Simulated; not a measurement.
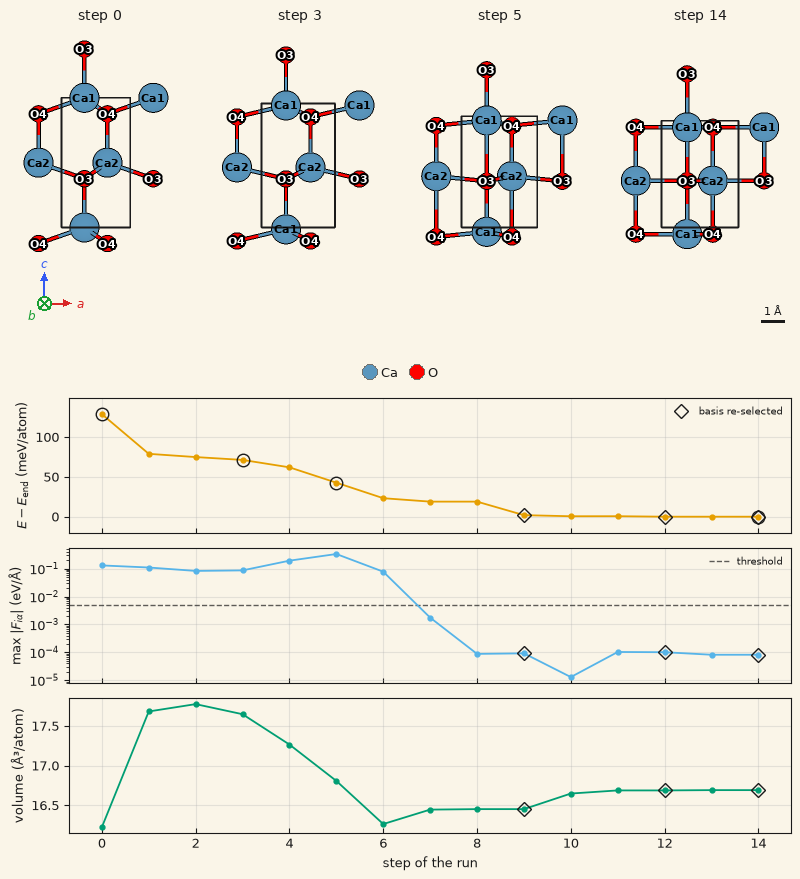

Frames of a relaxation of a crystal of CaO (a generated structure, set up in P6_3mc), marked on the history of the run. A ball-and-stick model of the cell of the calculation, seen along the b axis.

Case: cell and atoms relaxed from a first guess.

Computed with DFT, PBE, PAW with the program's default frozen-core files, scalar-relativistic.

Input
```yaml
crystal:
  lattice:
    - [3.5823985977, 0.0, 0.0]
    - [-1.7911992988, 3.102448192, 0.0]
    - [0.0, 0.0, 5.8393097142]
  atoms:
    - { symbol: Ca, position: [0.3333333333, 0.6666666667, 0.0] }
    - { symbol: Ca, position: [0.6666666667, 0.3333333333, 0.5] }
    - { symbol: O, position: [0.3333333333, 0.6666666667, 0.376] }
    - { symbol: O, position: [0.6666666667, 0.3333333333, 0.876] }
kpoints:
  mp_grid: { grid: [12, 12, 6] }
scf:
  occupations: { method: fermi_dirac, width: 0.05 }
hamiltonian:
  xc: pbe
  pseudopotentials: { kind: paw }
output:
  forces: true
  stress: true
relax:
  f_tol: 0.005
  max_steps: 80
  cell: {}
```

Launched with:
```bash
dft run input.yaml --threads 1 --pin off --max-ram 3072MiB --backend cpu --events-out ev --progress --plain --runs-dir out
```

What happens along the run?

The largest moves relative to the cell, 0.30 Å, are those of Ca1, Ca2, O3 and O4. O3 goes along +c. By element the largest moves are O 0.30 Å, Ca 0.30 Å. Cell: a = b 3.582 → 4.004 Å (+11.8 %), c 5.839 → 4.808 Å (−17.7 %). Volume +2.9 %. Near-neighbour distances that change, for instance: Ca1–O3 3.644 → 2.404 Å, Ca1–Ca2 3.578 → 3.335 Å, Ca1–O3 (another image) 2.196 → 2.404 Å, Ca1–O4 2.191 → 2.312 Å. New near contacts form: Ca1–O3 (3.64 → 2.40 Å), Ca2–O4 (3.64 → 2.40 Å). Bond angles that change, for instance: Ca1–O3–Ca2 109.3° → 90.0°, O3–Ca1–O4 109.3° → 90.0°, O4–Ca1–O4 109.6° → 120.0°. The space group (tolerance 0.01 Å) goes from P6_3mc (No. 186) to P6_3/mmc (No. 194). The energy falls by 129 meV per atom in 11 accepted moves (14 points after the start). The largest force component goes from 0.13 to under 0.0001 eV/Å. Pressure: 9.62 GPa at the start and 0.00 GPa at the end. At 3 points the geometry stayed and the basis and grid were re-selected for the new cell (energy shift of 17.0 meV per atom at most each time). The run took about 110 core-seconds on a shared host. Energy changes below include the shifts from bases selected anew. From step 0 to 3: Ca and O atoms move most (0.08 Å), volume +8.8 %, energy −57.5 meV per atom. From step 3 to 5: Ca and O atoms move most (0.12 Å), volume −4.8 %, energy −28.6 meV per atom. From step 5 to 14: Ca and O atoms move most (0.11 Å), volume −0.7 %, energy −42.7 meV per atom.
